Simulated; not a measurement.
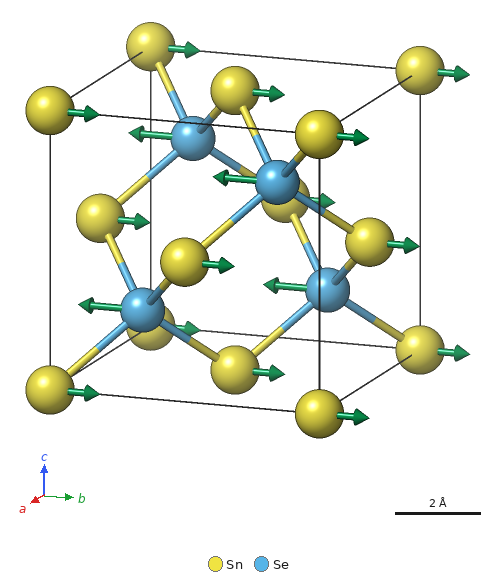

One vibrational mode of a crystal of SnSe (a generated structure) at the zone centre. The green arrows are the displacements of the atoms (eigenvector over the root of the mass), of arbitrary overall length and sign. The picture is a ball-and-stick view of the conventional cell (4 times the calculation's cell), seen slightly off an axis. Lengths and directions refer to the drawn axes.

The calculation used an electronic-structure code, DFT PBE, scalar-relativistic, plane waves, PAW.

Input file:
```yaml
crystal:
  lattice:
    - [0.0, 3.3900620066, 3.3900620066]
    - [3.3900620066, 0.0, 3.3900620066]
    - [3.3900620066, 3.3900620066, 0.0]
  atoms:
    - { symbol: Sn, position: [0.0, 0.0, 0.0] }
    - { symbol: Se, position: [0.25, 0.25, 0.25] }
basis:
  ecutwfc: 420
kpoints:
  mp_grid: { grid: [10, 10, 10] }
hamiltonian:
  xc: pbe
scf:
  occupations: { method: gaussian, width: 0.01 }
output:
  eigenvalues: true
phonons:
  method: dfpt
  eigenvectors: true
```

Command:
```bash
dft run input.yaml --threads 1 --pin off --max-ram 2048MiB --backend cpu --events-out ev --progress --plain --runs-dir out
```

Frequencies are those without the non-analytic (LO–TO) term.

What mode is this, and where does it lie in the spectrum?

This is the T₂ mode (triply degenerate; one member of the set is drawn) at 111 cm⁻¹, the only optical level, infrared- and Raman-active by symmetry. The Se sublattice moves against the Sn sublattice, along b; the kinetic energy is shared as Se 60 %, Sn 40 %.

Time and hardware: the PBE phonon run behind this took 37 s of wall time on one thread of AMD EPYC 7R13 (Zen 3), with a peak memory of 0.87 GiB. The host was shared with other jobs. The program was a development build.
